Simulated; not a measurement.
The input:

```
crystal:
  lattice:
    - [3.32768, -0.094881, -0.031858]
    - [-1.746009, 3.012709, 0.063596]
    - [-0.125799, 0.217346, 12.556738]
  atoms:
    - { symbol: W, position: [0.309636, 0.666228, 0.260956] }
    - { symbol: W, position: [0.633591, 0.334422, 0.758082] }
    - { symbol: Se, position: [0.320162, 0.627148, 0.606591] }
    - { symbol: Se, position: [0.658625, 0.315077, 0.134085] }
    - { symbol: Se, position: [0.330726, 0.723158, 0.882254] }
    - { symbol: Se, position: [0.599008, 0.324987, 0.377478] }
kpoints:
  mp_grid: { grid: [6, 6, 2], shift: [0.5, 0.5, 0.0] }
magnetization:
  spin_polarized: false
scf:
  occupations: { method: gaussian, width: 0.0121 }
  lower_state_search: "off"
  max_iter: 200
hamiltonian:
  pseudopotentials: { kind: paw }
  xc: r2scan
basis:
  ecutwfc: 500
  fft_grid_basis: typed
output:
  forces: true
  stress: true
  eigenvalues: true
  bader: true
  populations: true
  elf: true
  write_potential: true
  volumetric_format: npy
  dos:
    e_range: [-12, 8]
    de: 0.05
    projected: { site_lists: { Se: [Se], W: [W] } }
checkpoint:
  read: saved_state
```

What Bader charges does it give?

The Bader charges are W from +1.15 to +1.21 e and Se from −0.62 to −0.54 e. Electrons move from W to Se, 2.4 e a cell. Se has the largest basins, 23.6 Å³ on average, and W the smallest, 14.6 Å³.

The atoms aren't at rest in this cell (largest force 4.3 eV/Å), so the relaxed material can differ. Spin-orbit coupling is left out, which matters for W.

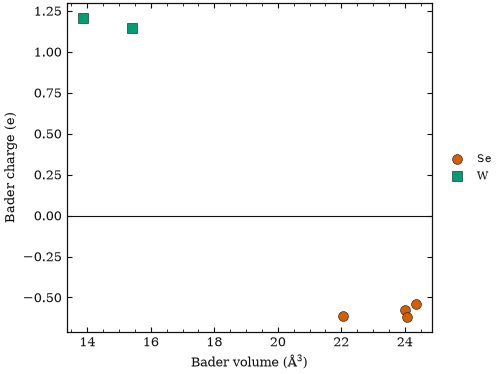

Bader charges of the atoms (positive: electrons lost), against the volumes of their basins.

Time and hardware: the run behind this (6 atoms in its input) took 71 s of wall time on 2 threads (processor not recorded). The program was a development build.
